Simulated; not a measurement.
**SiC: molecular dynamics (part 1 of 2)**

- system: SiC (Pmma, 32 atoms in the cell)
- method: DFT, r2SCAN, plane waves, PAW

The structure was built on a prototype by a generator. The run did not end well. The geometry comes from this level: r2SCAN. It belongs to a series of runs on one base structure; here: nve at 2200 K.

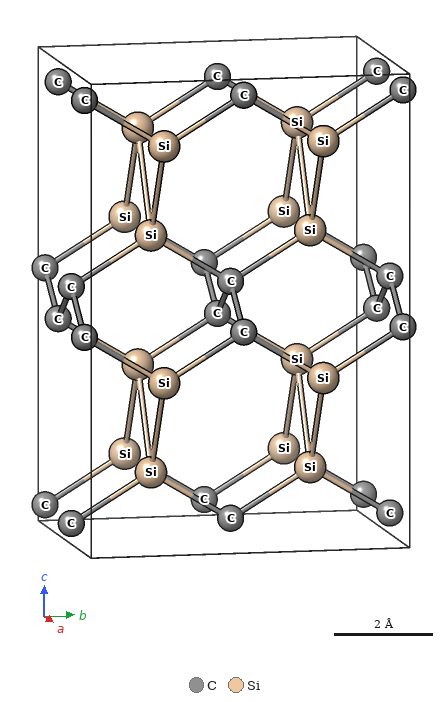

Fig. 1: The structure as given in the input (ball-and-stick view of the cell of the calculation, seen slightly off an axis). An atom can appear more than once, as a periodic image.

### Input
```yaml
crystal:
  lattice:
    - [5.1530292058, 0.0, 0.0]
    - [0.0, 6.7149313017, 0.0]
    - [0.0, 0.0, 9.8823295397]
  atoms:
    - { symbol: C, position: [0.375, 0.0, 0.4562755146] }
    - { symbol: C, position: [0.125, 0.0, 0.0437244854] }
    - { symbol: Si, position: [0.125, 0.25, 0.146216309] }
    - { symbol: Si, position: [0.375, 0.25, 0.353783691] }
    - { symbol: C, position: [0.375, 0.0, 0.9562755146] }
    - { symbol: C, position: [0.125, 0.0, 0.5437244854] }
    - { symbol: Si, position: [0.125, 0.25, 0.646216309] }
    - { symbol: Si, position: [0.375, 0.25, 0.853783691] }
    - { symbol: C, position: [0.375, 0.5, 0.4562755146] }
    - { symbol: C, position: [0.125, 0.5, 0.0437244854] }
    - { symbol: Si, position: [0.125, 0.75, 0.146216309] }
    - { symbol: Si, position: [0.375, 0.75, 0.353783691] }
    - { symbol: C, position: [0.375, 0.5, 0.9562755146] }
    - { symbol: C, position: [0.125, 0.5, 0.5437244854] }
    - { symbol: Si, position: [0.125, 0.75, 0.646216309] }
    - { symbol: Si, position: [0.375, 0.75, 0.853783691] }
    - { symbol: C, position: [0.875, 0.0, 0.4562755146] }
    - { symbol: C, position: [0.625, 0.0, 0.0437244854] }
    - { symbol: Si, position: [0.625, 0.25, 0.146216309] }
    - { symbol: Si, position: [0.875, 0.25, 0.353783691] }
    - { symbol: C, position: [0.875, 0.0, 0.9562755146] }
    - { symbol: C, position: [0.625, 0.0, 0.5437244854] }
    - { symbol: Si, position: [0.625, 0.25, 0.646216309] }
    - { symbol: Si, position: [0.875, 0.25, 0.853783691] }
    - { symbol: C, position: [0.875, 0.5, 0.4562755146] }
    - { symbol: C, position: [0.625, 0.5, 0.0437244854] }
    - { symbol: Si, position: [0.625, 0.75, 0.146216309] }
    - { symbol: Si, position: [0.875, 0.75, 0.353783691] }
    - { symbol: C, position: [0.875, 0.5, 0.9562755146] }
    - { symbol: C, position: [0.625, 0.5, 0.5437244854] }
    - { symbol: Si, position: [0.625, 0.75, 0.646216309] }
    - { symbol: Si, position: [0.875, 0.75, 0.853783691] }
kpoints:
  mp_grid: { grid: [4, 2, 2] }
hamiltonian:
  xc: r2scan
scf:
  occupations: { method: fermi_dirac, width: 0.19 }
md:
  ensemble: nve
  temperature: 2200
  timestep: 1.5
  n_steps: 40
  initial_velocities: maxwell_boltzmann
  seed: 2944
```

Machine: 4 threads of Arm Neoverse V2, 112 GiB of memory available, shared host.

Launched with:
```bash
dft run input.yaml --threads 4 --pin off --max-ram 3686MiB --backend cpu --events-out ev --progress --plain --runs-dir out
```

### The program's output
```
Warning: md: disabling space-group detection — thermal motion breaks the input geometry's symmetry, so no spatial operation reduces the k-mesh or symmetrises the density; time reversal is kept, so that k and −k are solved as one point where they differ and the mesh holds both, and exact exchange and, on two spinor components, a DFT+U term hold to it where the run has them: on two components no moment then forms, and a state that bears one, which a typed moment (crystal.atoms[].spin; refused beside efield: under a hybrid functional) reaches, can lie lower, under hf by electronvolts; crystal.symmetry.detect: false (a key that needs symmetry detection or time reversal refuses this as the deck is read) with time_reversal: false beside it drops time reversal too
band count auto-derived: 99 (N_el = 128.0; filled up to band 64; 96 by the electrons, moments and atoms)
Engine: dft, aarch64-unknown-linux-gnu
Pseudopotentials: kind: paw
Pseudopotential: C, paw, valence charge 4, recommended cutoff 500 eV (meta_gga), C.paw
Pseudopotential: Si, paw, valence charge 4, recommended cutoff 500 eV (meta_gga), Si.paw
Functional definition: r2SCAN
  parameter k0 = 0.174
  parameter k1 = 0.065
  parameter a1 = 4.9479
  exchange = r2scan_x(k0 = k0, k1 = k1, a1 = a1)
  correlation = r2scan_c
Crystal: 32 atoms, lattice volume = 341.951 Å³
Basis set: ecut = 500 eV, 8727 PW (Γ), exchange–correlation on 160×200×300 points (64 copies of the dense FFT grid, shifted against one another)
Bands: 99, of which v1, the nominal top of the filled ones, is band 64 counted from 1 (63 counted from 0)
Symmetry: 1 space group operations
k-points: 12 of 16 (time reversal used)
Non-local potential: C, projectors of the file, l = 0: 2, l = 1: 2, l = 2: 1
Non-local potential: Si, projectors of the file, l = 0: 2, l = 1: 2, l = 2: 2
PAW form: soft (Blöchl's): semilocal exchange-correlation on the pseudo side does not see the compensation charge
PAW frozen core: C, regenerated for the run's functional (the file was generated under x = pbe(κ = 0.804, μ = 0.2195149727645171), c = pbe(β = 0.06672455060314922))
PAW frozen core: Si, regenerated for the run's functional (the file was generated under x = pbe(κ = 0.804, μ = 0.2195149727645171), c = pbe(β = 0.06672455060314922))
PAW one-centre angular grid: C, 302 points (default); XC on 239 of its mesh's 2573 points in the sphere
PAW one-centre angular grid: Si, 302 points (default); XC on 160 Gauss nodes
Initial density: superposition of atomic densities (neutral atoms: chi_scale 0, normalization atom), corrected by the library's trained network
Initial wavefunctions: pseudopotential atomic-orbital guess
Functional: x = r2scan, c = r2scan; τ floored in thin density (d = 2e-4 eV/Å³)
SCF iter   1: F=—  HF=-14232.491693 eV  |F-HF|=—  |Δ(HF+E_count)|=         —  Δρ=7.26e-3  dr2=1.41e-1  dr2_τ=2.23e0  ethr=1.77e-3  ⟨swp⟩=8.3  Hψ=6053  notcnv=0  defer=1
preconditioner: auto → Kerker (q_TF=auto, 2.316 Å⁻¹)  [metal: Δε(μ)=0.228 eV  Ē_g=11.813 eV  σ=0.190 eV  W_gap=0.29  n_scr=68 (ndim 8)  ℏωp=22.7 eV  f_vac=0.000  D(μ)=6.23/eV (n_scr^D=36)]
SCF iter   2: F=—  HF=-14233.173127 eV  |F-HF|=—  |Δ(HF+E_count)|=   6.81e-1  Δρ=5.13e-3  dr2=7.47e-2  dr2_τ=9.36e-4  ethr=1.10e-4  ⟨swp⟩=2.0  Hψ=2457  notcnv=0  defer=8
SCF iter   3: F=—  HF=-14233.172149 eV  |F-HF|=—  |Δ(HF+E_count)|=   9.78e-4  Δρ=1.23e-3  dr2=4.89e-3  dr2_τ=8.90e-4  ethr=5.83e-5  ⟨swp⟩=2.3  Hψ=1715  notcnv=0  defer=8
SCF iter   4: F=—  HF=-14233.172427 eV  |F-HF|=—  |Δ(HF+E_count)|=   2.78e-4  Δρ=6.22e-4  dr2=1.23e-3  dr2_τ=2.09e-5  ethr=3.82e-6  ⟨swp⟩=2.4  Hψ=1833  notcnv=0  defer=8
SCF iter   5: F=—  HF=-14233.172604 eV  |F-HF|=—  |Δ(HF+E_count)|=   1.77e-4  Δρ=1.00e-4  dr2=7.51e-5  dr2_τ=1.25e-6  ethr=9.62e-7  ⟨swp⟩=2.2  Hψ=1787  notcnv=0  defer=8
SCF iter   6: F=—  HF=-14233.172654 eV  |F-HF|=—  |Δ(HF+E_count)|=   5.07e-5  Δρ=2.30e-5  dr2=1.88e-6  dr2_τ=2.93e-8  ethr=5.87e-8  ⟨swp⟩=2.4  Hψ=1905  notcnv=0  defer=8
SCF iter   7: F=—  HF=-14233.172285 eV  |F-HF|=—  |Δ(HF+E_count)|=   3.69e-4  Δρ=5.19e-6  dr2=9.00e-8  dr2_τ=4.78e-9  ethr=1.47e-9  ⟨swp⟩=2.0  Hψ=1912  notcnv=0  defer=8
SCF iter   8: F=-14233.172285 eV  HF=-14233.172285 eV  |F-HF|=6.51e-10  |Δ(HF+E_count)|=   3.31e-8  Δρ=1.47e-6  dr2=8.20e-9  dr2_τ=2.72e-10  ethr=2.50e-11  ⟨swp⟩=4.0  Hψ=3530  notcnv=0
SCF 1 converged in 8 iterations: F = -14233.172285 eV  dr2 = 8.20e-9
  greatest PAW one-centre occupation: 0.663 electrons in one spin orbital (limit 2), on the C atom at site 1 (counted from 0), in its partial waves of l = 0
md step     0: t =     0.00 fs  T =  2200.0 K  F+E_penalty+E_count = -14233.17228534 eV  E_kin = 8.815532 eV  conserved = -14224.35675342 eV  (8 SCF iters)
Initial density: handed on by an earlier stage of this run
Initial wavefunctions: those handed on with the density
iter 1 solved again at ethr=7.34e-5 eV; its pass at ethr=3.10e-3 eV (dr2=9.39e-2 eV) is discarded
SCF iter   1: F=—  HF=-14232.882518 eV  |F-HF|=—  |Δ(HF+E_count)|=         —  Δρ=5.83e-3  dr2=9.66e-2  dr2_τ=1.66e-1  ethr=7.34e-5  ⟨swp⟩=1.7  Hψ=6684  notcnv=0
preconditioner: auto → Kerker (q_TF=auto, 2.316 Å⁻¹)  [metal: Δε(μ)=0.163 eV  Ē_g=11.778 eV  σ=0.190 eV  W_gap=0.21  n_scr=68 (ndim 8)  ℏωp=22.7 eV  f_vac=0.000  D(μ)=6.28/eV (n_scr^D=36)]
SCF iter   2: F=—  HF=-14232.902677 eV  |F-HF|=—  |Δ(HF+E_count)|=   2.02e-2  Δρ=3.29e-3  dr2=2.94e-2  dr2_τ=3.23e-4  ethr=7.34e-5  ⟨swp⟩=2.3  Hψ=1930  notcnv=0
SCF iter   3: F=—  HF=-14232.897628 eV  |F-HF|=—  |Δ(HF+E_count)|=   5.05e-3  Δρ=3.58e-4  dr2=5.44e-4  dr2_τ=8.37e-5  ethr=2.30e-5  ⟨swp⟩=2.4  Hψ=1912  notcnv=0
SCF iter   4: F=—  HF=-14232.897745 eV  |F-HF|=—  |Δ(HF+E_count)|=   1.17e-4  Δρ=1.35e-4  dr2=9.07e-5  dr2_τ=2.58e-6  ethr=4.25e-7  ⟨swp⟩=2.1  Hψ=1967  notcnv=0
SCF iter   5: F=—  HF=-14232.897783 eV  |F-HF|=—  |Δ(HF+E_count)|=   3.78e-5  Δρ=3.15e-5  dr2=6.39e-6  dr2_τ=6.16e-7  ethr=7.09e-8  ⟨swp⟩=2.8  Hψ=2130  notcnv=0
SCF iter   6: F=—  HF=-14232.897435 eV  |F-HF|=—  |Δ(HF+E_count)|=   3.48e-4  Δρ=1.07e-5  dr2=8.66e-7  dr2_τ=2.66e-8  ethr=4.99e-9  ⟨swp⟩=2.1  Hψ=1892  notcnv=0
SCF iter   7: F=—  HF=-14232.897435 eV  |F-HF|=—  |Δ(HF+E_count)|=   4.52e-8  Δρ=3.23e-6  dr2=7.40e-8  dr2_τ=5.78e-9  ethr=6.77e-10  ⟨swp⟩=2.8  Hψ=2023  notcnv=0
SCF iter   8: F=-14232.897435 eV  HF=-14232.897435 eV  |F-HF|=4.08e-9  |Δ(HF+E_count)|=   2.76e-9  Δρ=1.06e-6  dr2=8.93e-9  dr2_τ=4.79e-10  ethr=2.50e-11  ⟨swp⟩=4.0  Hψ=3461  notcnv=0
SCF 2 converged in 8 iterations: F = -14232.897435 eV  dr2 = 8.93e-9
  greatest PAW one-centre occupation: 0.665 electrons in one spin orbital (limit 2), on the C atom at site 16 (counted from 0), in its partial waves of l = 0
md step     1: t =     1.50 fs  T =  2132.4 K  F+E_penalty+E_count = -14232.89743456 eV  E_kin = 8.544689 eV  conserved = -14224.35274565 eV  (8 SCF iters)
[... from here on the SCF iterations and repeated set-up lines of each step are left out, up to the last step ...]
SCF 3 converged in 8 iterations: F = -14232.127271 eV  dr2 = 8.18e-9
md step     2: t =     3.00 fs  T =  1942.9 K  F+E_penalty+E_count = -14232.12727095 eV  E_kin = 7.785406 eV  conserved = -14224.34186474 eV  (8 SCF iters)
SCF 4 converged in 8 iterations: F = -14231.032414 eV  dr2 = 7.19e-9
md step     3: t =     4.50 fs  T =  1673.6 K  F+E_penalty+E_count = -14231.03241392 eV  E_kin = 6.706036 eV  conserved = -14224.32637830 eV  (8 SCF iters)
SCF 5 converged in 8 iterations: F = -14229.852809 eV  dr2 = 6.66e-9
md step     4: t =     6.00 fs  T =  1382.9 K  F+E_penalty+E_count = -14229.85280900 eV  E_kin = 5.541552 eV  conserved = -14224.31125724 eV  (8 SCF iters)
SCF 6 converged in 5 iterations: F = -14228.820643 eV  dr2 = 2.80e-8
md step     5: t =     7.50 fs  T =  1127.6 K  F+E_penalty+E_count = -14228.82064271 eV  E_kin = 4.518457 eV  conserved = -14224.30218558 eV  (5 SCF iters)
SCF 7 converged in 5 iterations: F = -14228.076709 eV  dr2 = 1.19e-8
md step     6: t =     9.00 fs  T =   942.3 K  F+E_penalty+E_count = -14228.07670880 eV  E_kin = 3.775775 eV  conserved = -14224.30093348 eV  (5 SCF iters)
SCF 8 converged in 5 iterations: F = -14227.643021 eV  dr2 = 6.01e-9
md step     7: t =    10.50 fs  T =   833.2 K  F+E_penalty+E_count = -14227.64302146 eV  E_kin = 3.338512 eV  conserved = -14224.30450988 eV  (5 SCF iters)
SCF 9 converged in 5 iterations: F = -14227.463310 eV  dr2 = 8.85e-9
md step     8: t =    12.00 fs  T =   787.1 K  F+E_penalty+E_count = -14227.46330965 eV  E_kin = 3.153997 eV  conserved = -14224.30931286 eV  (5 SCF iters)
SCF 10 converged in 5 iterations: F = -14227.456694 eV  dr2 = 6.11e-9
md step     9: t =    13.50 fs  T =   784.3 K  F+E_penalty+E_count = -14227.45669435 eV  E_kin = 3.142835 eV  conserved = -14224.31385941 eV  (5 SCF iters)
SCF 11 converged in 7 iterations: F = -14227.544152 eV  dr2 = 1.85e-8
md step    10: t =    15.00 fs  T =   805.1 K  F+E_penalty+E_count = -14227.54415243 eV  E_kin = 3.226151 eV  conserved = -14224.31800113 eV  (7 SCF iters)
SCF 12 converged in 4 iterations: F = -14227.654677 eV  dr2 = 2.40e-8
md step    11: t =    16.50 fs  T =   831.8 K  F+E_penalty+E_count = -14227.65467695 eV  E_kin = 3.333192 eV  conserved = -14224.32148470 eV  (4 SCF iters)
SCF 13 converged in 4 iterations: F = -14227.730650 eV  dr2 = 2.38e-8
md step    12: t =    18.00 fs  T =   850.3 K  F+E_penalty+E_count = -14227.73064979 eV  E_kin = 3.407013 eV  conserved = -14224.32363715 eV  (4 SCF iters)
SCF 14 converged in 4 iterations: F = -14227.737750 eV  dr2 = 1.51e-8
md step    13: t =    19.50 fs  T =   852.0 K  F+E_penalty+E_count = -14227.73774987 eV  E_kin = 3.413820 eV  conserved = -14224.32392957 eV  (4 SCF iters)
SCF 15 converged in 5 iterations: F = -14227.672194 eV  dr2 = 3.51e-9
md step    14: t =    21.00 fs  T =   835.9 K  F+E_penalty+E_count = -14227.67219415 eV  E_kin = 3.349702 eV  conserved = -14224.32249245 eV  (5 SCF iters)
SCF 16 converged in 4 iterations: F = -14227.558588 eV  dr2 = 2.53e-8
md step    15: t =    22.50 fs  T =   808.2 K  F+E_penalty+E_count = -14227.55858839 eV  E_kin = 3.238591 eV  conserved = -14224.31999728 eV  (4 SCF iters)
SCF 17 converged in 4 iterations: F = -14227.439864 eV  dr2 = 2.63e-8
md step    16: t =    24.00 fs  T =   779.3 K  F+E_penalty+E_count = -14227.43986373 eV  E_kin = 3.122699 eV  conserved = -14224.31716467 eV  (4 SCF iters)
SCF 18 converged in 4 iterations: F = -14227.365735 eV  dr2 = 2.92e-8
md step    17: t =    25.50 fs  T =   761.5 K  F+E_penalty+E_count = -14227.36573511 eV  E_kin = 3.051221 eV  conserved = -14224.31451373 eV  (4 SCF iters)
SCF 19 converged in 4 iterations: F = -14227.383127 eV  dr2 = 2.10e-8
md step    18: t =    27.00 fs  T =   766.3 K  F+E_penalty+E_count = -14227.38312698 eV  E_kin = 3.070474 eV  conserved = -14224.31265257 eV  (4 SCF iters)
SCF 20 converged in 5 iterations: F = -14227.524295 eV  dr2 = 4.32e-9
md step    19: t =    28.50 fs  T =   801.4 K  F+E_penalty+E_count = -14227.52429457 eV  E_kin = 3.211390 eV  conserved = -14224.31290443 eV  (5 SCF iters)
SCF 21 converged in 8 iterations: F = -14227.785671 eV  dr2 = 5.14e-9
md step    20: t =    30.00 fs  T =   865.7 K  F+E_penalty+E_count = -14227.78567090 eV  E_kin = 3.468994 eV  conserved = -14224.31667737 eV  (8 SCF iters)
SCF 22 converged in 5 iterations: F = -14228.109294 eV  dr2 = 4.20e-9
md step    21: t =    31.50 fs  T =   944.9 K  F+E_penalty+E_count = -14228.10929354 eV  E_kin = 3.786371 eV  conserved = -14224.32292283 eV  (5 SCF iters)
SCF 23 converged in 4 iterations: F = -14228.400177 eV  dr2 = 2.31e-8
md step    22: t =    33.00 fs  T =  1016.3 K  F+E_penalty+E_count = -14228.40017725 eV  E_kin = 4.072177 eV  conserved = -14224.32800072 eV  (4 SCF iters)
SCF 24 converged in 5 iterations: F = -14228.578949 eV  dr2 = 1.25e-8
md step    23: t =    34.50 fs  T =  1060.5 K  F+E_penalty+E_count = -14228.57894948 eV  E_kin = 4.249506 eV  conserved = -14224.32944387 eV  (5 SCF iters)
SCF 25 converged in 5 iterations: F = -14228.619538 eV  dr2 = 7.57e-9
md step    24: t =    36.00 fs  T =  1071.0 K  F+E_penalty+E_count = -14228.61953804 eV  E_kin = 4.291730 eV  conserved = -14224.32780808 eV  (5 SCF iters)
SCF 26 converged in 4 iterations: F = -14228.544745 eV  dr2 = 2.26e-8
md step    25: t =    37.50 fs  T =  1053.1 K  F+E_penalty+E_count = -14228.54474550 eV  E_kin = 4.219924 eV  conserved = -14224.32482100 eV  (4 SCF iters)
SCF 27 converged in 4 iterations: F = -14228.402655 eV  dr2 = 2.66e-8
md step    26: t =    39.00 fs  T =  1018.5 K  F+E_penalty+E_count = -14228.40265539 eV  E_kin = 4.081342 eV  conserved = -14224.32131312 eV  (4 SCF iters)
SCF 28 converged in 5 iterations: F = -14228.253121 eV  dr2 = 3.89e-9
md step    27: t =    40.50 fs  T =   982.3 K  F+E_penalty+E_count = -14228.25312150 eV  E_kin = 3.936046 eV  conserved = -14224.31707546 eV  (5 SCF iters)
SCF 29 converged in 4 iterations: F = -14228.167167 eV  dr2 = 3.09e-8
```

Timing: the r2SCAN dynamics run behind this (32 atoms in its input) was stopped at its time limit after 7.6 min of wall time on 4 threads of Arm Neoverse V2. The machine was shared, so the time is rough. The program was a development build.
